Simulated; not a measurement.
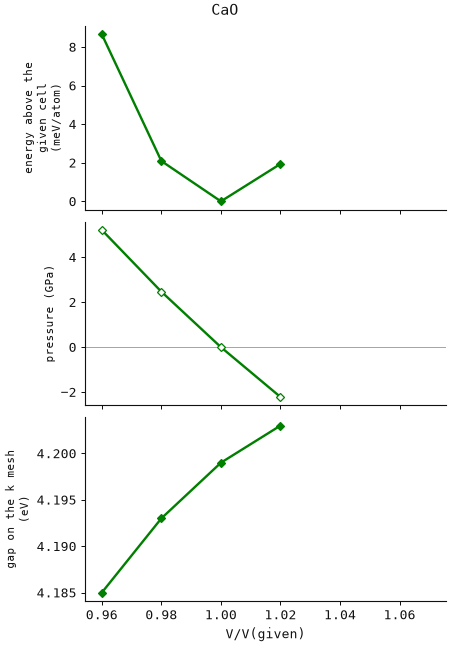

Plotted: energy above the given cell, pressure and gap on the k mesh against V/V(given) for CaO, space group Fm-3m (No. 225) (cell built by us, not taken from a database).

Cell as given: a = 3.390 Å, b = 3.390 Å, c = 3.390 Å, α = 60.00°, β = 60.00°, γ = 60.00°; 2 atoms.

How it was computed, with an electronic-structure code: plane-wave density functional theory, PAW datasets, Gaussian smearing 0.05 eV: equation of state, the given cell scaled in volume with shape and atoms relaxed at each volume (as far as symmetry leaves them free); third-order Birch-Murnaghan fit. Level: r2SCAN, no spin polarisation.

PAW set soft_2; wave cutoff 500 eV; k mesh 8×8×8; symmetry use detected.

V(given) is 13.78 Å³/atom.

The points at V/V(given) 1.04 and 1.07 are left out of the plot. What values does the calculation give there?

```
V/V(given)  energy above the given cell (meV/atom)  pressure (GPa)  gap on the k mesh (eV)
      1.04                                    7.51            -4.2                   4.204
      1.07                                   21.84            -6.8                   4.203
```

Cost: 6 of the runs behind this (r2SCAN single point; inputs of 2 atoms) took 1.1 to 7.8 s of wall time each (median 1.6 s), on 2 threads of Arm Neoverse V1. Launch command: `dft run input.yaml --threads 2 --pin off --max-ram 2662MiB --backend cpu --events-out ev --progress --plain --runs-dir out`. The hosts were shared, so the times are rough. The program was a development build.
